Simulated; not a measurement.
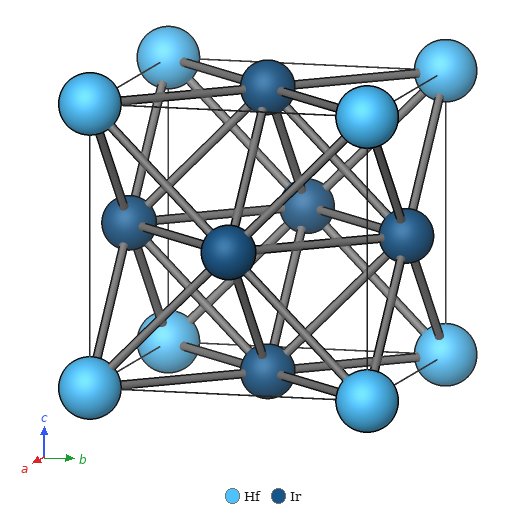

Ball-and-stick drawing of the structure, looking slightly off an axis. Atoms at the boundary of the conventional unit cell (the box) are drawn once for each face, edge or corner they touch.

HfIr3, Cu₃Au (L1₂) type, space group Pm-3m (No. 221), a = 3.968 Å, b = 3.968 Å, c = 3.968 Å, α = 90.00°, β = 90.00°, γ = 90.00°. The structure was taken from a structure type known for this compound. Earlier steps of the study, as a rule a relaxation of our own, may have changed the cell and positions, so they can lie some per cent off the listed ones. The program was used for an electronic-structure calculation on it.

This one geometry was computed with an electronic-structure code (DFT, plane waves, PAW) at five levels of theory: r2SCAN, PBE, PBEsol, PBE with spin-orbit coupling and LDA.

### Which level gives the highest pressure at this volume, and what does that say about its equilibrium volume?

Highest: PBE (0.0 GPa) and PBE with spin-orbit coupling (0.1 GPa), which points to the largest equilibrium volume. Lowest, with the smallest volume: LDA (-14.9 GPa). Levels within 0.5 GPa of each other can't be told apart.

### How does the band gap change with the level of theory?

All levels give a metal.

### Collect the results in a table.

| level | cutoff (eV) | k-mesh of the run's cell | gap (eV) | pressure (GPa) |
| --- | --- | --- | --- | --- |
| r2SCAN | 500 | 8×8×8 | metal | -5.6 |
| PBE | 420 | 8×8×8 | metal | 0.0 |
| PBEsol | 420 | 8×8×8 | metal | -9.5 |
| PBE with spin-orbit coupling | 420 | 8×8×8 | metal | 0.1 |
| LDA | 420 | 8×8×8 | metal | -14.9 |

Gaps are taken on the k-mesh, the band path or extra points of each run.

Wall time of the runs with 4 atoms in the input: LDA single point, 3.6 s; PBEsol single point, 3.6 s; r2SCAN single point, 9 s; PBE single point, 24 s; PBE single point with spin-orbit coupling, 37 s. They ran on 2 threads of Arm Neoverse V2. Launch command: `dft run input.yaml --threads 2 --pin off --max-ram 2662MiB --backend cpu --events-out ev --progress --plain --runs-dir out`. This isn't a like-for-like benchmark. The hosts were shared, and the program was a development build.
